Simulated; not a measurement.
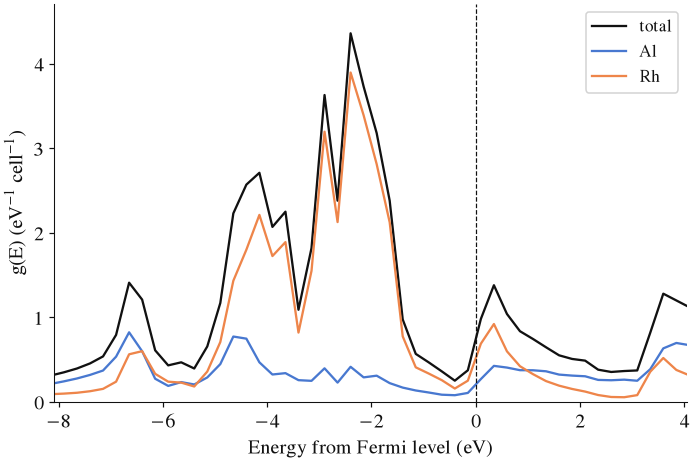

Density of states. Energies are counted from the Fermi level. The partial curves are projected on Löwdin-orthogonalised atomic shells.

Calculation on AlRh, space group Pm-3m, 2 atoms in the cell, a structure borrowed from another compound.

Level of theory: DFT with PBE, PAW plane waves, no spin polarisation, 11×11×11 k mesh, 420 eV cutoff, Fermi-Dirac smearing of 0.057 eV.

Metal or insulator, and how many states lie at the Fermi level?

It is a metal. The density of states at the Fermi level isn't well fixed here: it changes fast, and within 0.3 eV it runs from 0.3 to 1.3 per eV and cell.

Where is the tallest peak in the window, and which states make it?

The tallest peak in the window is at −2.4 eV; by projected weight it is Rh almost alone.

The structure was built from a prototype or by substitution, so it need not be a known phase. The cell is at −11 GPa in this functional.

Cost: the run behind this (2 atoms in its input) took 11 s of wall time on one thread (processor not recorded). The program was a development build.
